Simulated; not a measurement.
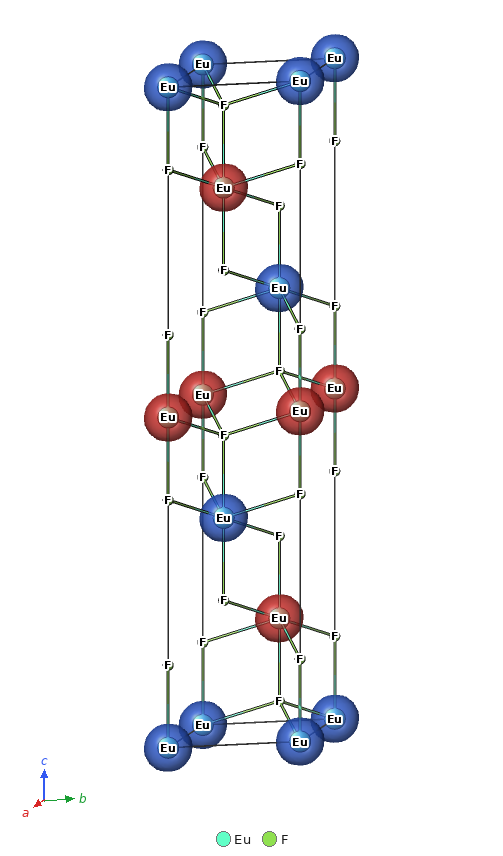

*EuF2. Isosurfaces of the spin density at +0.8 (blue) and −0.8 e/Å³ (red), seen slightly off an axis. Sticks mark near contacts.*

Space group Fm-3m; started from the fluorite prototype; computed pressure about 4 GPa in this cell; Hubbard U of 6 eV on Eu f only; spin-polarised.

These are results of DFT PBE+U, scalar-relativistic, plane waves, PAW, not measurements.

The density is the valence pseudo-density of a PAW calculation; it isn't the true density close to the nuclei.

Describe the spin distribution.

Answer. The spin density sits on Eu: +6.8 μB (×3) and −6.8 μB (×3) in one cell of 18 atoms: antiferromagnetic in this solution, which needn't be the ground state, with some nearest magnetic neighbours parallel and some opposed. The cell of the calculation (6 atoms) carries 0.0 μB of net spin moment.

The run behind this (6 atoms in its input, 2 SCF iterations) took 4.9 s of wall time on 4 threads of Intel Xeon Platinum 8259CL (Skylake/Cascade Lake), with a peak memory of 0.75 GiB. The host was shared, so the time is rough. The program was a development build.
